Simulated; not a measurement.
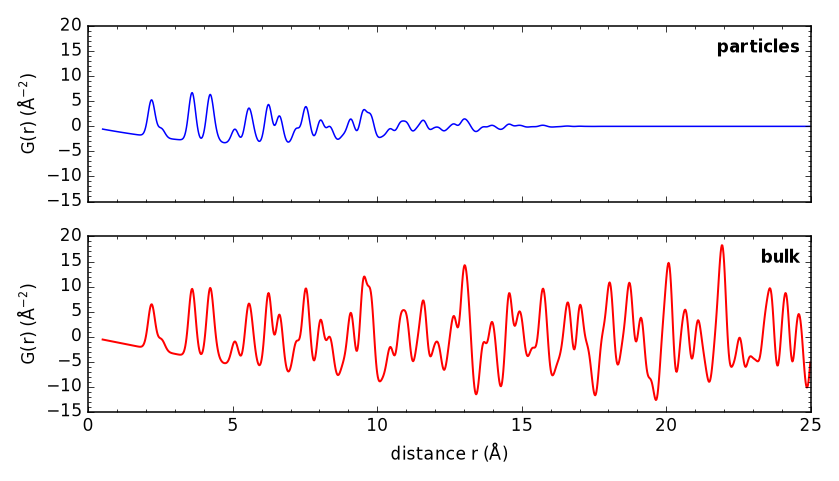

The curve is a calculated X-ray PDF: distances of the static structure, each pair weighted by the product of the atomic numbers (X-ray weights at Q = 0), broadened by Gaussians with σ = 0.12 Å, for spherical particles of VF2 with the bulk structure: the bulk G(r) is multiplied by the envelope of a sphere of diameter D, 1 − 3r/2D + r³/2D³, with no surface relaxation. The number density is 0.0911 atoms per Å³. Structure used: the geometry relaxed with DFT PBEsol, scalar-relativistic, plane waves, PAW; the starting structure was generated, so it need not be a known form of this composition.

> How large are the particles?

About 18 Å (1.8 nm): the signal is half of the bulk amplitude at r ≈ 6.2 Å and vanishes at r = D, fading from view somewhat earlier.

> Roughly how many atoms does one particle hold?

About 280 (number density 0.0911 Å⁻³ times πD³/6).

Cost: the PBEsol elastic-constant run behind this (3 atoms in its input) took 38 s on 4 threads of Arm Neoverse N1, with a peak memory of 0.49 GiB. The host was shared with other jobs. The program was a development build.
